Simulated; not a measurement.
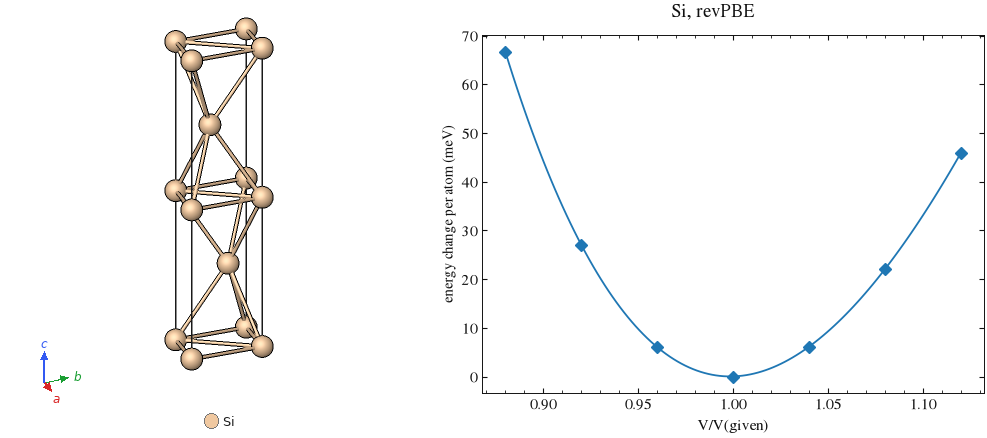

The plot gives the computed energy change per atom against V/V(given) for Si, space group P6_3/mmc (No. 194). The conventional cell is drawn beside the plot.

Structure:
```xyz
4
Lattice="2.7275 0.0000 0.0000 -1.3638 2.3621 0.0000 0.0000 0.0000 9.0477" Properties=species:S:1:pos:R:3 pbc="T T T"
Si    0.0000    0.0000    9.0477
Si    0.0000    0.0000    4.5238
Si    0.0000    1.5747    2.2619
Si    1.3638    0.7874    6.7857
```

Calculation: plane-wave DFT, scalar-relativistic PAW made under PBE with cores redone for the functional, no dispersion; the given relaxed cell is scaled uniformly, energy at zero smearing counts from the unscaled cell, pressure at the given Fermi-Dirac smearing is positive in compression. Level: revPBE, no spin polarisation.

wave cutoff 420 eV; smearing width 0.1 eV; k mesh 15×15×4.

V(given) is 14.57 Å³/atom.

This calculation gives: equilibrium volume 14.55 Å³/atom and bulk modulus 83.5 GPa.

Now the level changes from revPBE to BLYP, each curve being scaled from that level's own relaxed cell. The second calculation uses k mesh 14×14×4. Predict the effect.

The equilibrium volume rises from 14.55 to 16.51 Å³/atom (+13 %) and the bulk modulus falls from 83.5 to 52.1 GPa (−38 %).

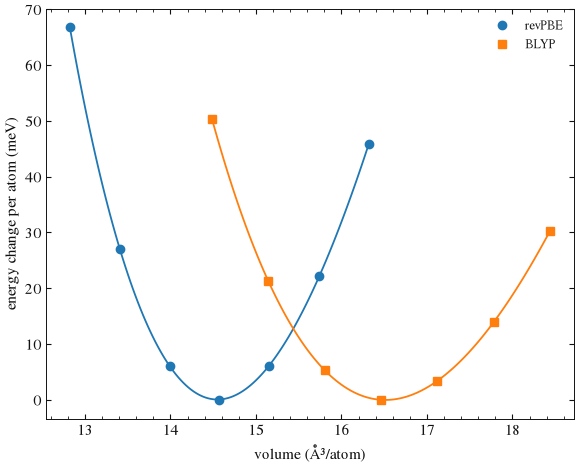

The two results together.

V0 and the bulk modulus come from third-order Birch–Murnaghan fits.

Wall times with 4 atoms in the input: revPBE equation of state (7 runs), 1.7 to 2.4 s each on 2 threads of Arm Neoverse V2; BLYP equation of state (7 runs), 1.8 to 3 s each on 2 threads (processor not recorded). This isn't a like-for-like benchmark. Some hosts were shared, so the times are rough. The program was a development build.
